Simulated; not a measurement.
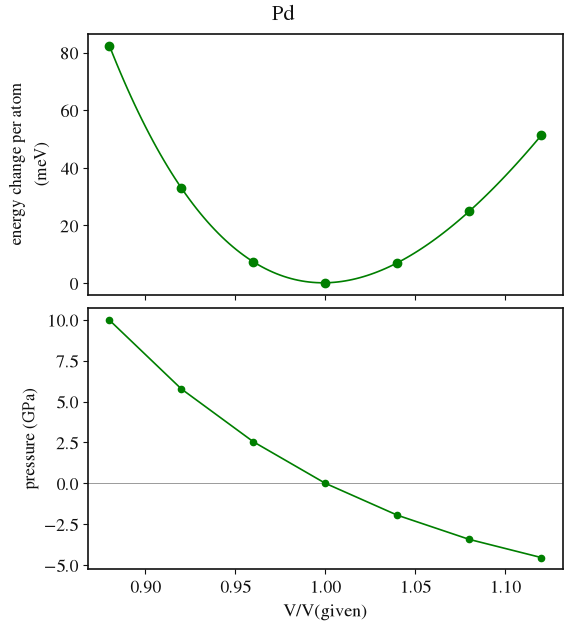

Plotted: energy change per atom and pressure against V/V(given) for Pd, space group Fd-3m (No. 227).

Cell as given: a = 4.169 Å, b = 4.169 Å, c = 4.169 Å, α = 60.00°, β = 60.00°, γ = 60.00°; 2 atoms.

Method: plane-wave DFT, scalar-relativistic PAW made under PBE with cores redone for the functional, no dispersion; the given relaxed cell is scaled uniformly, energy at zero smearing counts from the unscaled cell, pressure at the given Fermi-Dirac smearing is positive in compression. Level: RPBE, spin-polarised. The state reached is ferromagnetic.

wave cutoff 420 eV; smearing width 0.05 eV; k mesh 10×10×10.

V(given) is 25.62 Å³/atom.

Give the fitted equation-of-state parameters.

A third-order Birch–Murnaghan fit gives V0 = 25.58 Å³/atom, B0 = 55.6 GPa and B′ = 5.4.

How does the pressure vary with V/V(given)?

It falls from 9.98 GPa at V/V(given) 0.88 to −4.54 GPa at 1.12, and changes sign near 1.00.

Caveats: search for a lower magnetic state is off.

The computed values:

```json
{"V/V(given)": "0.88", "energy change per atom (meV)": "82.36", "pressure (GPa)": "9.98"}
{"V/V(given)": "0.92", "energy change per atom (meV)": "33.12", "pressure (GPa)": "5.77"}
{"V/V(given)": "0.96", "energy change per atom (meV)": "7.37", "pressure (GPa)": "2.54"}
{"V/V(given)": "1.00", "energy change per atom (meV)": "0.00", "pressure (GPa)": "0.00"}
{"V/V(given)": "1.04", "energy change per atom (meV)": "7.10", "pressure (GPa)": "-1.95"}
{"V/V(given)": "1.08", "energy change per atom (meV)": "25.06", "pressure (GPa)": "-3.43"}
{"V/V(given)": "1.12", "energy change per atom (meV)": "51.25", "pressure (GPa)": "-4.54"}
```

Cost: 7 timed runs behind this (RPBE equation of state; inputs of 2 atoms) took 3.6 to 4.9 s of wall time each (median 4 s), on 2 threads of Intel Xeon Platinum 8259CL (Skylake/Cascade Lake). The hosts were shared, and the program was a development build.
